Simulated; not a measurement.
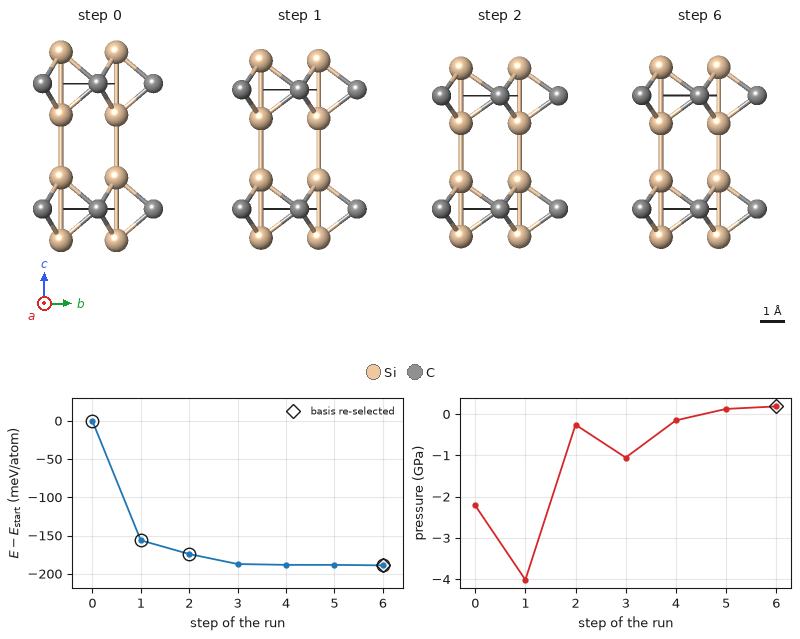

Frames of a relaxation of a crystal of Si₂C (a generated structure, set up in P-6m2) (coarse preliminary run), marked on the history of the run. Style: ball-and-stick. Shown: the cell of the calculation, along the a axis.

Level of theory: DFT PBE, scalar-relativistic, plane waves, PAW. Settings: plane-wave cutoff 420 eV; k-point mesh 6 × 6 × 4; occupations gaussian; smearing width 0.1 eV; no spin polarisation; cell and atoms relaxed; force threshold 0.04 eV/Å; at most 70 steps.

**What happens along the run?**

The energy falls by 189 meV per atom in 5 accepted moves (6 points after the start). Largest force component: 1.5 eV/Å at the start, 0.021 eV/Å at the end. Pressure: −2.21 GPa at the start and 0.19 GPa at the end. At 1 point the geometry stayed and the basis and grid were re-selected for the new cell (energy shift of 0.6 meV per atom at most each time). The largest moves relative to the cell, 0.012 Å, are those of Si atoms. C stays in place. The drawn cell changes as follows: a = b 2.752 → 2.865 Å (+4.1 %), c 5.394 → 4.880 Å (−9.5 %); the volume changes by −2.0 %. Among the contacts that change: Si–Si 2.697 → 2.417 Å, Si–Si 2.697 → 2.463 Å, C–Si 2.084 → 2.049 Å. Bond angles that change, for instance: Si–C–Si 80.6° → 72.3°, C–Si–C 82.6° → 88.7°, Si–C–Si 82.6° → 88.7°. The space group stays P-6m2 (No. 187). Cost: 3.7 s on 1 thread of AMD EPYC 9R14 (Zen 4) (shared host), peak memory 0.36 GiB. Energy changes below include the shifts from bases selected anew. From step 0 to 1: Si atoms move most (0.04 Å), volume +2.8 %, energy −156 meV per atom. From step 1 to 2: volume −2.4 %, energy −18.0 meV per atom. From step 2 to 6: Si atoms move most (0.02 Å), volume −2.4 %, energy −14.8 meV per atom.

```
step  E − E(0), meV/atom  largest force component, eV/Å  pressure, GPa  volume, Å³/atom                      note
   0                0.00                         1.4819          -2.21           11.796                          
   1             -156.19                         0.6129          -4.01           12.131                          
   2             -174.14                         0.9871          -0.26           11.844                          
   3             -187.20                         0.1566          -1.05           11.718                          
   4             -188.30                         0.0471          -0.15           11.578                          
   5             -188.33                         0.0197           0.13           11.564                          
   6             -188.94                         0.0206           0.19           11.564  same geometry, new basis
```

Limits of the set-up: the k-point mesh may be coarse for a cell with partly filled bands.
